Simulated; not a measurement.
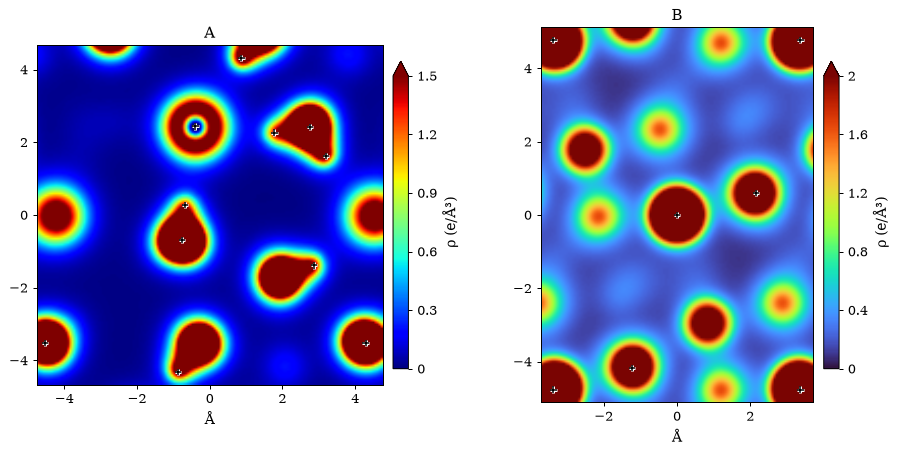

The valence pseudo-density of 2 systems, each on a plane through atoms (crosses mark nuclei in the plane).

All numbers below come from DFT, PBE, plane-wave PAW, default files, scalar-relativistic, frozen cores not responding.

System 1: CaH12Cl2O6, the (111) plane of the conventional cell. Space group P321.

```cif
data_structure
_symmetry_space_group_name_H-M 'P 1'
_symmetry_Int_Tables_number 1
_cell_length_a 7.8760
_cell_length_b 7.8760
_cell_length_c 3.9540
_cell_angle_alpha 90.000
_cell_angle_beta 90.000
_cell_angle_gamma 120.000
_cell_volume 212.41
loop_
_atom_site_label
_atom_site_type_symbol
_atom_site_fract_x
_atom_site_fract_y
_atom_site_fract_z
_atom_site_occupancy
Ca1 Ca 0.00000 0.00000 0.00000 1
H1 H 0.76543 0.11371 0.51822 1
H2 H 0.88629 0.65172 0.51822 1
H3 H 0.34828 0.23457 0.51822 1
H4 H 0.11371 0.76543 0.48178 1
H5 H 0.65172 0.88629 0.48178 1
H6 H 0.23457 0.34828 0.48178 1
H7 H 0.43592 0.10035 0.09916 1
H8 H 0.89965 0.33557 0.09916 1
H9 H 0.66443 0.56408 0.09916 1
H10 H 0.10035 0.43592 0.90084 1
H11 H 0.33557 0.89965 0.90084 1
H12 H 0.56408 0.66443 0.90084 1
Cl1 Cl 0.66667 0.33333 0.40298 1
Cl2 Cl 0.33333 0.66667 0.59702 1
O1 O 0.78518 0.00000 0.50000 1
O2 O 0.00000 0.78518 0.50000 1
O3 O 0.21482 0.21482 0.50000 1
O4 O 0.31103 0.00000 0.00000 1
O5 O 0.00000 0.31103 0.00000 1
O6 O 0.68897 0.68897 0.00000 1
```

System 2: Zr3N4, the (110) plane of the conventional cell. Space group I-43d; computed pressure about 4 GPa in this cell.

Match each panel to its system.

Panel A is system 1, CaH12Cl2O6: the plane holds H, Cl and O. O–H (0.98 Å): ρ is about 3.7 e/Å³ halfway. Panel B is system 2, Zr3N4: the plane holds Zr and N. Zr–N (2.23 Å): the density is about 0.55 e/Å³ at the midpoint.

Of two timed runs behind this (inputs of 14 to 21 atoms), the shorter needed 10 s of wall time and the longer 19 s, on one thread of Intel Xeon 6975P-C (Granite Rapids), where recorded. Launch command: `dft run input.yaml --threads 1 --pin off --max-ram 2560MiB --backend cpu --events-out ev --progress --plain --runs-dir out`. Some hosts were shared with other jobs. The program was a development build.
